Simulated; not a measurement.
**NbS₂Br₂: density, localisation and related maps**

```
Nb S Br
1.0
     6.09668    0.00000    0.00000
     0.00000    6.09668    0.00000
     0.00000    0.00000    5.96276
Nb S Br
2 4 4
Direct
  0.00000 0.00000 0.00000
  0.50000 0.50000 0.00000
  0.36172 0.86172 0.00000
  0.13828 0.36172 0.00000
  0.63828 0.13828 0.00000
  0.86172 0.63828 0.00000
  0.16911 0.66911 0.50000
  0.33089 0.16911 0.50000
  0.83089 0.33089 0.50000
  0.66911 0.83089 0.50000
```

Space group P4/mbm; started from the MgSc2Ga2_127 prototype, which need not be the ambient phase.

These are results of an electronic-structure code, DFT PBEsol, scalar-relativistic, plane waves, PAW, not measurements.

The density is the valence pseudo-density of a PAW calculation; it isn't the true density close to the nuclei.

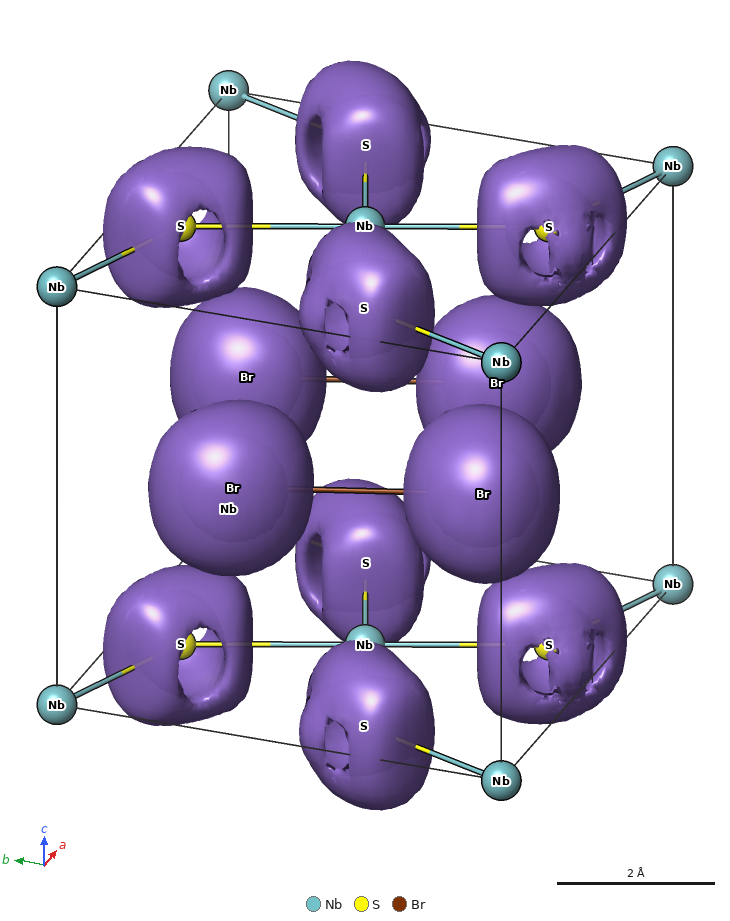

Figure 1. Isosurface of the ELF at 0.8 (purple), seen at an oblique angle. Core shells and regions of very low density are left out. Sticks mark near contacts.

**Describe the localisation domains.**

The ELF exceeds this value in four regions wrapped around Br (the valence shell of each) and four regions wrapped around S (the valence shell of each), counted in one cell of 10 atoms. Regions shared between cells count once. Profiles from the grid: Nb–S (2.36 Å): the ELF peaks at about 0.85 in the valence shell of S, 0.8 Å from its nucleus, and is about 0.35 at the midpoint. S–S (2.38 Å): the ELF peaks at about 0.85 in the valence shell of S, 0.8 Å from its nucleus, and drops to about 0.65 between the two atoms.

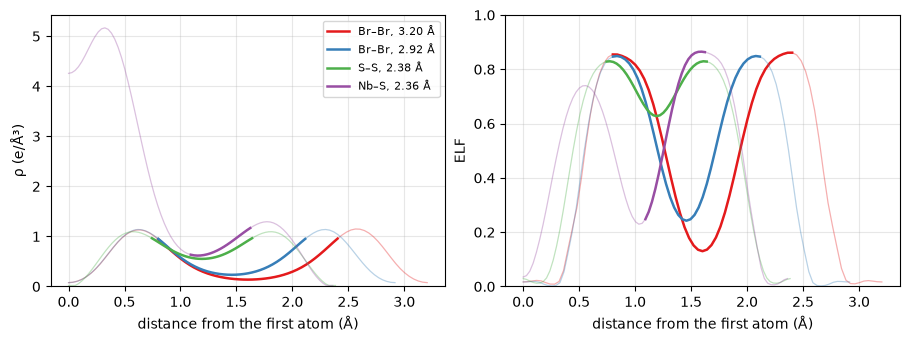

Figure 2. Valence charge density (pseudo) and electron localisation function along straight lines between neighbouring atoms. Thin, pale parts lie inside the atomic spheres.

**Compare the contacts.**

Br–Br (3.20 Å): the density is about 0.14 e/Å³ at the midpoint; the ELF is about 0.15 at the midpoint: no shared electron pair shows on this line.
Br–Br (2.92 Å): the density is about 0.23 e/Å³ at the midpoint; the ELF is about 0.25 at the midpoint.
S–S (2.38 Å): ρ at the midpoint is about 0.55 e/Å³; the ELF peaks at about 0.85 in the valence shell of S, 0.8 Å from its nucleus, and drops to about 0.65 between the two atoms.
Nb–S (2.36 Å): the density is about 0.62 e/Å³ at the midpoint; the ELF peaks at about 0.85 in the valence shell of S, 0.8 Å from its nucleus, and is about 0.35 at the midpoint.

**Does the calculation make it a metal, or give it a gap?**

It has no gap at the Fermi level in this calculation; for some compounds with open d or f shells that is a failure of the functional, or of the magnetic order tried, and not a property.

Timing: the PBEsol cell relaxation behind this (10 atoms in its input) took 4.5 min of wall time on one thread of Arm Neoverse V1, with a peak memory of 0.65 GiB. Launch command: `dft run input.yaml --threads 1 --pin off --max-ram 2560MiB --backend cpu --events-out ev --progress --plain --runs-dir out`. The host was shared, so the time is rough. The program was a development build.
